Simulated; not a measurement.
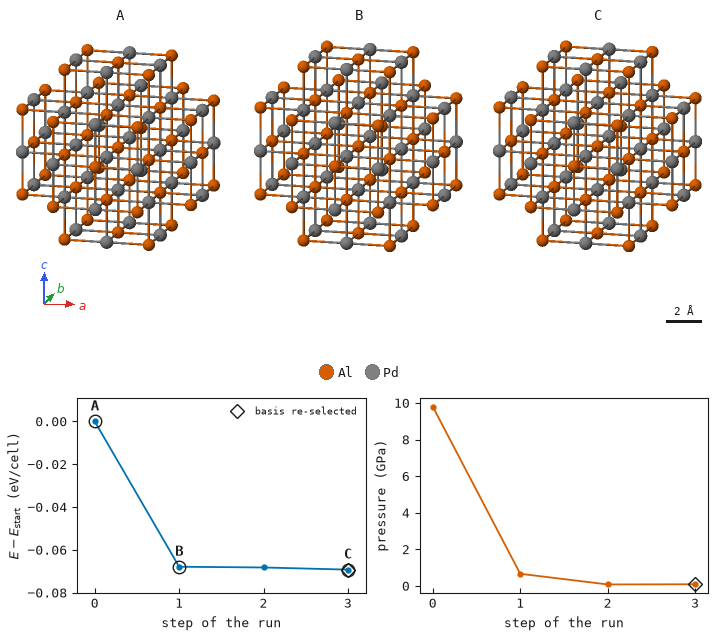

Frames of a relaxation of solid AlPd (a generated structure, set up in Fm-3m) (coarse preliminary run), marked on the history of the run. A ball-and-stick model of the conventional cell (4 times the calculation's cell), seen slightly off an axis. Lengths and directions refer to the drawn axes.

Computed with DFT PBE, scalar-relativistic, plane waves, PAW. Set-up: plane-wave cutoff 420 eV; k-point mesh 6 × 6 × 6; occupations gaussian; smearing width 0.1 eV; no spin polarisation; cell and atoms relaxed; force threshold 0.04 eV/Å; at most 70 steps.

Describe the path.

After 2 accepted moves (3 points after the start) the energy has fallen by 69.2 meV per cell of the calculation. All forces vanish by symmetry, so only the cell relaxes. Pressure: 9.80 GPa at the start and 0.09 GPa at the end. At 1 point the geometry stayed and the basis and grid were re-selected for the new cell (energy shift of 1.0 meV per cell of the calculation at most each time). No atom moves by more than 0.005 Å relative to the cell. Cell: a = b = c 5.005 → 5.130 Å (+2.5 %). Volume +7.7 %. Some distances before and after: Al–Pd 2.503 → 2.565 Å. The space group stays Fm-3m (No. 225). Cost: 1.6 s on 1 thread of Intel(R) Xeon(R) 6975P-C (Granite Rapids) (shared host), peak memory 0.34 GiB. Energy changes below include the shifts from bases selected anew. From step 0 to 1: volume +7.1 %, energy −67.9 meV per cell of the calculation. From step 1 to 3: volume +0.5 %, energy −1.3 meV per cell of the calculation.
